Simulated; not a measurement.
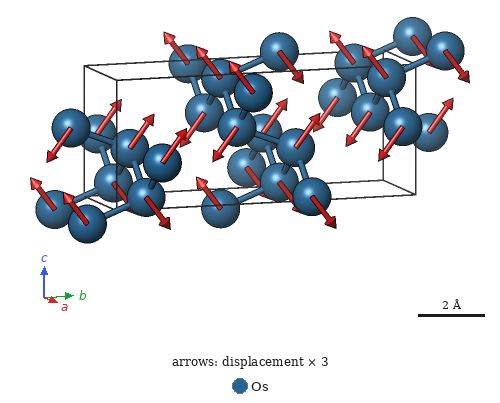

This is a relaxation of solid Os (built on the black phosphorus_64 type) (coarse preliminary run). The starting structure is drawn; red arrows show the displacements (the part carried along by the change of the cell is left out), 3 times their true length.

Style: ball-and-stick. Shown: the conventional cell (2 times the calculation's cell), slightly off an axis. Lengths and directions refer to the drawn axes.

Case: black phosphorus type (Cmce, No. 64).

These are results of DFT PBEsol, scalar-relativistic, plane waves, PAW, not measurements.

Input file:
```yaml
crystal:
  lattice:
    - [1.5211188047, -4.8253013443, 0.0]
    - [1.5211188047, 4.8253013443, 0.0]
    - [0.0, 0.0, 4.0256799787]
  atoms:
    - { symbol: Os, position: [0.098, 0.902, 0.91] }
    - { symbol: Os, position: [0.598, 0.402, 0.59] }
    - { symbol: Os, position: [0.902, 0.098, 0.09] }
    - { symbol: Os, position: [0.402, 0.598, 0.41] }
basis:
  ecutwfc: 420
kpoints:
  mp_grid: { grid: [6, 6, 4] }
hamiltonian:
  xc: pbesol
scf:
  occupations: { method: gaussian, width: 0.1 }
  lower_state_search: "off"
output:
  forces: true
  stress: true
  eigenvalues: true
relax:
  adjacent_minimum: "off"
  f_tol: 0.04
  max_steps: 70
  cell: { stress_tol: 0.4 }
```

Describe the change and its energy.

Over 11 accepted moves (15 points after the start) the energy falls by 18.425 eV per cell of the calculation. The largest force component goes from 18 to 0.0013 eV/Å. Pressure: 197.66 GPa at the start and 0.02 GPa at the end. The line search rejected the trial steps at points 7, 10 of the run, counted from 0. At 2 points the geometry stayed and the basis and grid were re-selected for the new cell (energy shift of 13.1 meV per cell of the calculation at most each time). The largest moves relative to the cell, 0.44 Å, are those of Os1, Os2, Os3 and Os4. Os1 goes along [0 −1 3]. The drawn cell changes as follows: a 3.042 → 2.728 Å (−10.3 %), b 9.651 → 9.473 Å (−1.8 %), c 4.026 → 4.627 Å (+14.9 %); the volume changes by +1.1 %. Some distances before and after: Os1–Os3 3.383 → 2.717 Å, Os1–Os2 1.993 → 2.569 Å, Os1–Os3 (another image) 2.026 → 2.394 Å, Os1–Os2 (another image) 3.132 → 2.804 Å. Among the angles between lasting bonds that change: Os2–Os1–Os2 99.5° → 64.1°, Os2–Os1–Os3 103.4° → 92.8°. The space group stays Cmce (No. 64).

Limits of the set-up: the k-point mesh may be coarse for a cell with partly filled bands.

Cost: the PBEsol cell relaxation behind this (4 atoms in its input) needed 80 s on one thread (processor not recorded). The program was a development build.
